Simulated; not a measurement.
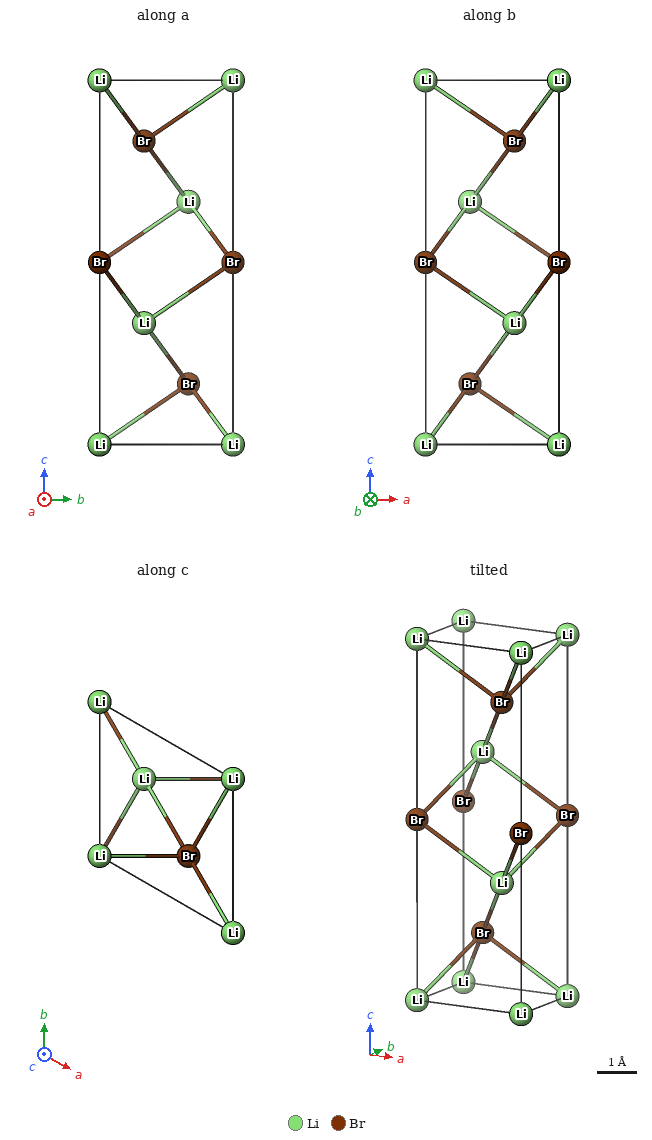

The crystal in a ball-and-stick representation, seen along the a axis, along the b axis, along the c axis and slightly off an axis. The outline marks the conventional unit cell.

Lattice parameters: a = 3.968 Å, b = 3.968 Å, c = 9.379 Å, α = 90.00°, β = 90.00°, γ = 120.00°. Put a along x and b in the xy plane.

Question: Turn the picture into a POSCAR file.

Answer:
```
Li Br
1.0
     3.968    0.000    0.000
    -1.984    3.436    0.000
     0.000    0.000    9.379
Li Br
3 3
Direct
  0.0000 0.0000 0.0000
  0.6667 0.3333 0.3333
  0.3333 0.6667 0.6667
  0.3333 0.6667 0.1667
  0.0000 0.0000 0.5000
  0.6667 0.3333 0.8333
```

It goes back to a structure type filled with these elements by a generator (whether the compound takes this form wasn't checked). The cell was then strained or its atoms displaced on purpose. It was the input of a calculation with the program.

The HSE06 single point behind this (2 atoms in its input) took 20 s of wall time on 4 threads (processor not recorded). The program was a development build.
